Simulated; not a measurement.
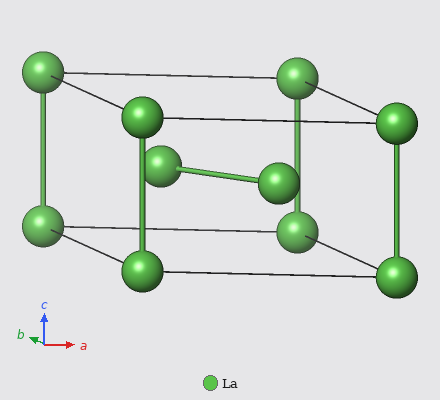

The structure; the drawing may span several cells.

Structure (in its standard cell), the input geometry of an electronic-structure calculation (not necessarily at equilibrium); the starting structure was generated, so it need not be a known form of this composition:

```cif
data_structure
_symmetry_space_group_name_H-M 'P6/mmm'
_symmetry_Int_Tables_number 191
_cell_length_a 5.9552
_cell_length_b 5.9552
_cell_length_c 3.6401
_cell_angle_alpha 90.000
_cell_angle_beta 90.000
_cell_angle_gamma 120.000
_cell_volume 111.80
loop_
_atom_site_label
_atom_site_type_symbol
_atom_site_symmetry_multiplicity
_atom_site_Wyckoff_symbol
_atom_site_fract_x
_atom_site_fract_y
_atom_site_fract_z
_atom_site_occupancy
La1 La 1 a 0.00000 0.00000 0.00000 1
La2 La 2 d 0.33333 0.66667 0.50000 1
```

**Predict the [210] zone-axis pattern (100 kV, kinematic, B = 1 Å²).**

The spots form a rectangular net whose two shortest vectors correspond to d = 3.64 Å and 2.98 Å, 90.0° apart. They are 0 0 1 and 1 -2 0. The pattern has symmetry 2mm. No reflection of this zone is absent.

Strongest reflections with d > 1.05 Å, one of each family (|F|² from tabulated Gaussian fits of the electron scattering factors, times a small damping for the curvature of the Ewald sphere):

```csv
hkl,d (Å),I (strongest = 100)
1 -2 0,2.978,100
0 0 2,1.820,36
1 -2 2,1.553,24
2 -4 0,1.489,22
0 0 1,3.640,16
2 -4 2,1.152,10
```

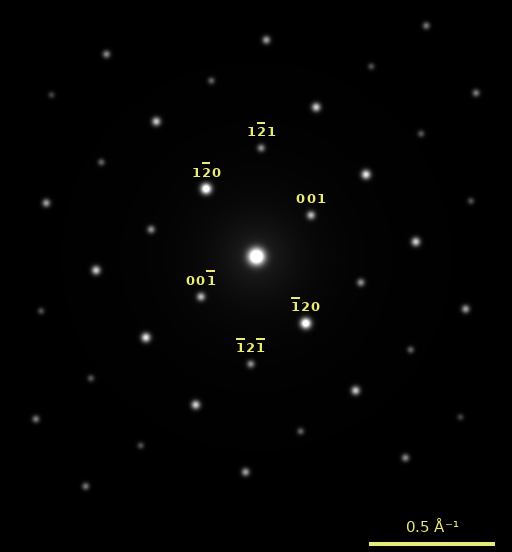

Calculated pattern, seen from the source side with [210] pointing towards the source.

Time and hardware: the run behind this (3 atoms in its input) took 14 s of wall time on one thread of Intel Xeon Platinum 8259CL (Skylake/Cascade Lake). Command: `dft run input.yaml --threads 1 --pin off --max-ram 3584MiB --backend cpu --events-out ev --progress --plain --runs-dir out`. The host was shared, and the program was a development build.
